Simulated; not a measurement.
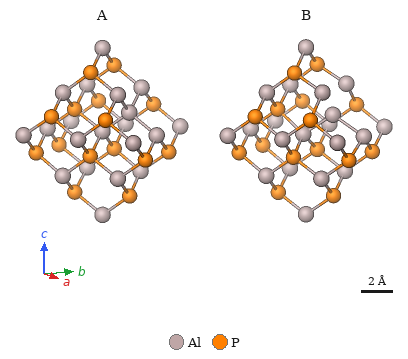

Two geometries of a defect cell of composition Al33P31 (cell charge +1), drawn at one scale. One is the start of a relaxation, the other its converged end. A ball-and-stick model of the atoms within 5.8 Å of the atom that moves most (axes of the cell of the calculation (origin shifted)), seen from a free direction.

These are results of DFT, PBEsol, PAW, plane waves, not measurements. Settings: plane-wave cutoff 420 eV; k-point mesh 1 × 1 × 1; mesh shifted by (0.25, 0.25, 0.25); collinear spin; atoms relaxed in a fixed cell; force threshold 0.03 eV/Å; at most 80 steps.

Question: Which geometry has the lower energy?

Answer: Structure B is the relaxed one. The largest move is that of an Al atom, 0.31 Å roughly along [−1 −1 −1]. By element the largest moves are Al 0.31 Å, P 0.17 Å. The cell stays as it was. Among the contacts that change: Al–Al 2.356 → 2.800 Å, Al–Al 2.383 → 2.628 Å, Al–Al 2.386 → 2.605 Å, Al–Al 2.319 → 2.460 Å. Bond angles that change, for instance: Al–Al–Al 109.4° → 117.0°, Al–P–Al 111.8° → 104.2°, Al–Al–P 109.8° → 102.4°. After 4 geometry steps the energy has fallen by 1.488 eV per cell of the calculation. Largest force component: 1.6 eV/Å at the start, 0.021 eV/Å at the end. The program noted that the starting moments weren't kept. The run took 4.4 s on 1 × NVIDIA GB200 with 8 threads of Arm Neoverse-V2, peak memory 1.8 GiB.

Limits of the set-up: the cell is charged, on a uniform background, and energies carry no finite-size correction.
